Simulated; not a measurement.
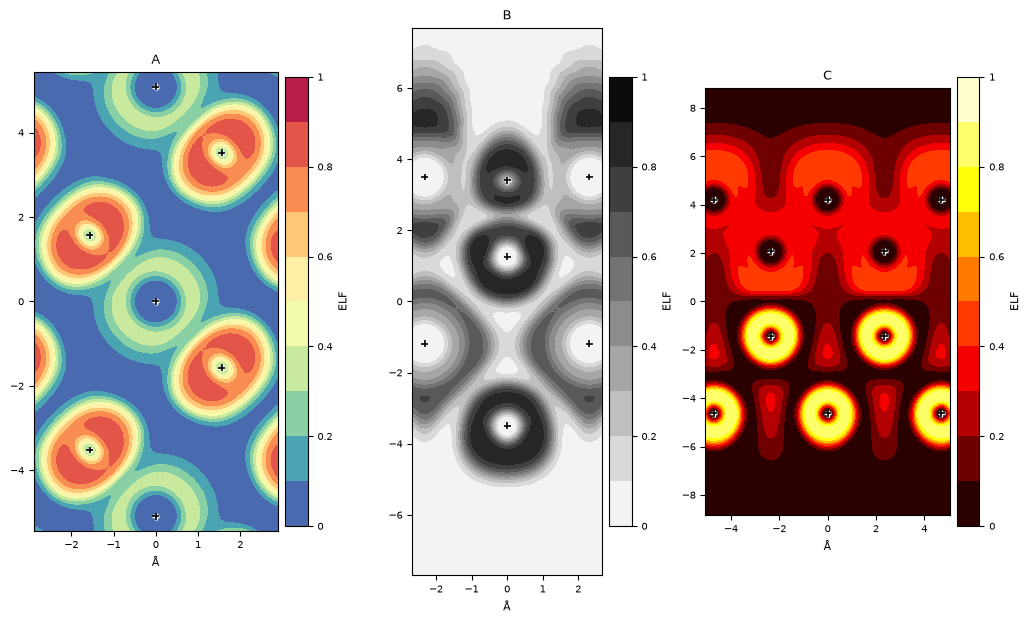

The ELF of 3 systems, each on a plane through atoms (crosses mark nuclei in the plane).

Theory: DFT PBE, scalar-relativistic, plane waves, PAW.

System 1: SrPb (slab), the (010) plane of the calculation cell, a cut from vacuum to vacuum. Built by placing these elements on a known structure type.

```xyz
8
Lattice="4.6986 0.0000 0.0000 0.0000 5.1271 0.0000 0.0000 0.0000 24.5239" Properties=species:S:1:pos:R:3 pbc="T T T"
Sr    1.1746    2.5635    7.6326
Pb    3.5239    0.0000    8.0510
Pb    1.1746    0.0000   10.1943
Sr    3.5239    2.5635   10.8288
Sr    1.1746    0.0000   13.6951
Pb    3.5239    2.5635   14.3296
Pb    1.1746    2.5635   16.4730
Sr    3.5239    0.0000   16.8913
```

System 2: PbO2, the (001) plane of the conventional cell. Space group P4₂/mnm; a generated structure, not necessarily the stable one; built by placing these elements on a known structure type.

System 3: La4Sb4O (slab), the (010) plane of the calculation cell, a cut from vacuum to vacuum. Built by placing these elements on a known structure type; not relaxed (largest force 1.0 eV/Å).

> Match each panel to its system.

Panel A is system 2, PbO2: the plane holds Pb and O. Pb–O (2.21 Å): the ELF peaks at about 0.80 in the valence shell of O, 0.6 Å from its nucleus, and drops to about 0.20 between the two atoms. Panel B is system 3, La4Sb4O: the plane holds La, Sb and O. La–O (2.15 Å): the ELF peaks at about 0.85 in the valence shell of O, 0.6 Å from its nucleus, and drops to about 0.35 between the two atoms. Panel C is system 1, SrPb: the plane holds Sr and Pb. Pb–Pb (3.18 Å): the ELF is about 0.35 at the midpoint.

Wall-clock times: PBE cell relaxation (6 atoms), 35 s on 2 threads; PBE relaxation (2 runs, 8 to 9 atoms), 2.9 to 3.2 min each on 2 to 4 threads. They ran on Arm Neoverse V1 or Arm Neoverse V2. Launch command of the longest: `dft run input.yaml --threads 2 --pin off --max-ram 5632MiB --backend cpu --events-out ev --progress --plain --runs-dir out`. Each time covers all that its run computed. The hosts were shared, so the times are rough. The program was a development build.
